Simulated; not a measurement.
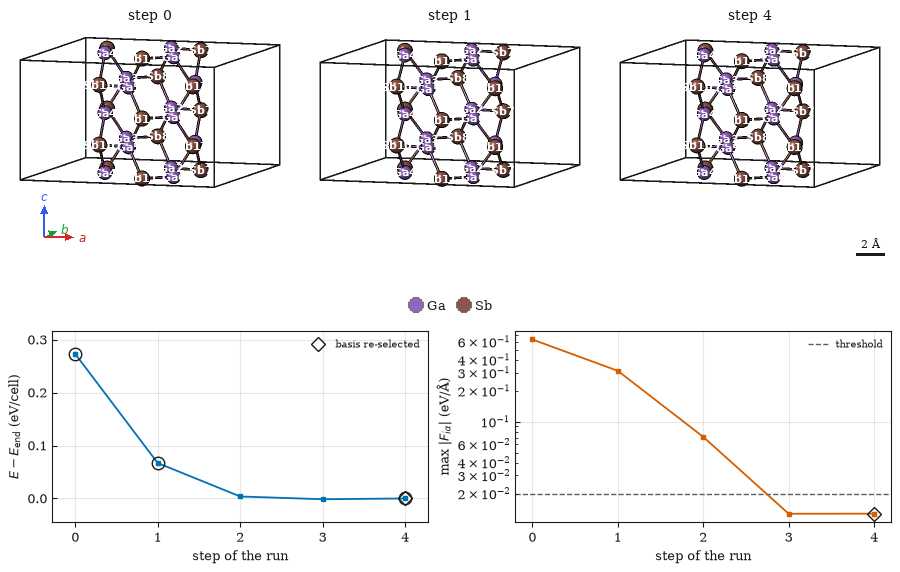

Frames of a relaxation of a wire of composition GaSb, marked on the history of the run. The picture is a ball-and-stick view of the 2 repeat of the cell, with the vacuum cut short, seen slightly off an axis.

Case: (3,3) tube.

All numbers below come from DFT PBE, scalar-relativistic, plane waves, PAW. (plane-wave cutoff 420 eV; k-point mesh 1 × 1 × 11; occupations gaussian; smearing width 0.05 eV; no spin polarisation; cell relaxed at fixed a, b, alpha, beta, gamma; force threshold 0.02 eV/Å; at most 45 steps)

**Describe the path.**

The largest moves relative to the structure's centre, 0.16 Å, are those of Sb atoms. Largest moves by element: Sb 0.16 Å, Ga 0.06 Å. Along the periodic axis the drawn cell goes c 8.751 → 8.579 Å (−2.0 %). Some distances before and after: Ga–Sb 2.560 → 2.631 Å, Ga–Sb 2.615 → 2.644 Å. Among the angles between lasting bonds that change: Ga–Sb–Ga 113.6° → 108.4°, Sb–Ga–Sb 113.6° → 108.4°. The energy falls by 0.273 eV per cell of the calculation in 3 accepted moves (4 points after the start). Largest force component: 0.63 eV/Å at the start, 0.013 eV/Å at the end. At 1 point the geometry stayed and the basis and grid were re-selected for the new cell (energy shift of 1.4 meV per cell of the calculation at most each time). Energy changes below include the shifts from bases selected anew. From step 0 to 1: Sb atoms move most (0.19 Å), energy −0.206 eV per cell of the calculation. From step 1 to 4: Ga atoms move most (0.05 Å), energy −66.9 meV per cell of the calculation.

```tsv
step	E − E(0), meV/atom	largest force component, eV/Å	note
0	0.00	0.6308	
1	-17.17	0.3126	
2	-22.43	0.0712	
3	-22.87	0.0127	
4	-22.75	0.0127	same geometry, new basis
```

Run time: the PBE cell relaxation behind this (12 atoms in its input) needed 2.1 min on 4 threads of Arm Neoverse V1, with a peak memory of 3 GiB. Launch command: `dft run input.yaml --threads 4 --pin off --max-ram 11264MiB --backend cpu --events-out ev --progress --plain --runs-dir out`. The host was shared, so the time is rough. The program was a development build.
